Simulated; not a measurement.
System: Mn, space group Fd-3m (No. 227).

The given structure:
```xyz
2
Lattice="0.0000 2.4757 2.4757 2.4757 0.0000 2.4757 2.4757 2.4757 0.0000" Properties=species:S:1:pos:R:3 pbc="T T T"
Mn    0.0000    0.0000    0.0000
Mn    1.2379    1.2379    1.2379
```

Calculation: periodic Kohn-Sham DFT of a crystal at fixed atoms, scaled to the stated factor times the given cell; pressure positive in compression. Level: PBE, collinear spin. The state reached is antiferromagnetic.

- method: frozen-core PAW
- relativity: scalar
- k mesh: 13×13×13
- occupations: Fermi–Dirac
- smearing width: 0.05 eV
- wave cutoff: 420 eV
- PAW set: soft_2

V(given) is 15.17 Å³/atom.

Predict the pressure against V/V(given). The V/V(given) takes the values 0.96, 0.98, 1.00, 1.02, 1.04.

The pressure falls from 12.854 GPa at V/V(given) 0.96 to 4.657 GPa at 1.04.

```csv
V/V(given),pressure (GPa)
0.96,12.854
0.98,10.383
1.00,8.217
1.02,6.320
1.04,4.657
```

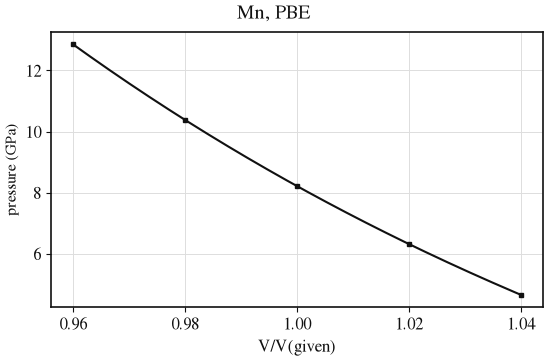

Keep in mind: the volumes run don't bracket the minimum of the energy, so any equilibrium value is extrapolated; the moment on Mn can depend on the start.

Time and hardware: 5 timed runs behind this (inputs of 2 atoms) took 52 s to 1.8 min of wall time each (median 55 s), on one thread (processor not recorded). The program was a development build.
